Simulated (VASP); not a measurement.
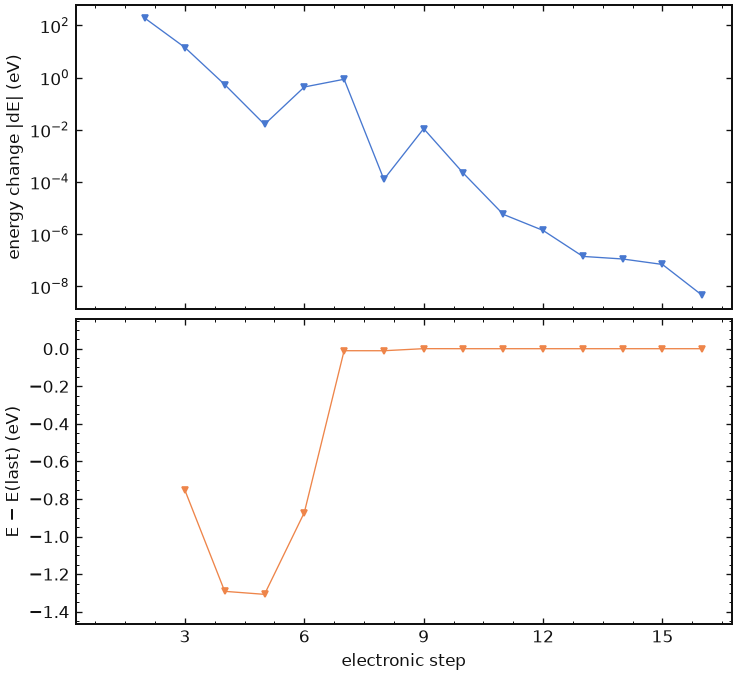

The plot shows the electronic steps of a calculation: energy change |dE|, free energy less its last value. The first two energies lie far off the scale and aren't drawn.

Cu2S (3 atoms in the cell), run with VASP.

INCAR
```
ENCUT = 520.000000
SIGMA = 0.020000
PREC = Accurate
IBRION = -1
ISIF = 2
ISMEAR = -1
NBANDS = 21
NSW = 0
LASPH = .TRUE.
LCHARG = .FALSE.
LWAVE = .FALSE.
LREAL = .FALSE.
EDIFF = 1e-08
GGA = 91
NELM = 76
```

KPOINTS
```
KPOINTS created by Atomic Simulation Environment
0
Gamma
8 8 8
0 0 0
```

POSCAR
```
S  Cu
 1.0000000000000000
     0.0000000000000000    2.7645764564161022    2.7645764564161022
     2.7645764564161022    0.0000000000000000    2.7645764564161022
     2.7645764564161022    2.7645764564161022    0.0000000000000000
 S   Cu
   1   2
Cartesian
 -0.0000000000000000  0.0000000000000000  0.0000000000000000
  1.3822882282080509  1.3822882282080509  1.3822882282080509
  4.1468646846241528  4.1468646846241528  4.1468646846241528
```

Q: Did the calculation converge?

A: Converged, in 16 steps. The energy change falls unevenly and jumps up by a factor of two or more twice on the way down, most sharply at step 9 (by a factor of about 90). The jump at step 6 comes where the charge density, held fixed for the first 5 steps, starts to be updated.

Q: Read the energy change at the first and at the last step drawn.

A: It starts near 200 and ends near 4 × 10⁻⁹ eV.

Run time: the VASP run behind this (3 atoms in its input) took 38 s of wall time on one MPI rank of Intel Xeon Platinum 8488C. Launch command: `mpirun -np 1 vasp_std`. The host was shared, so the time is rough.
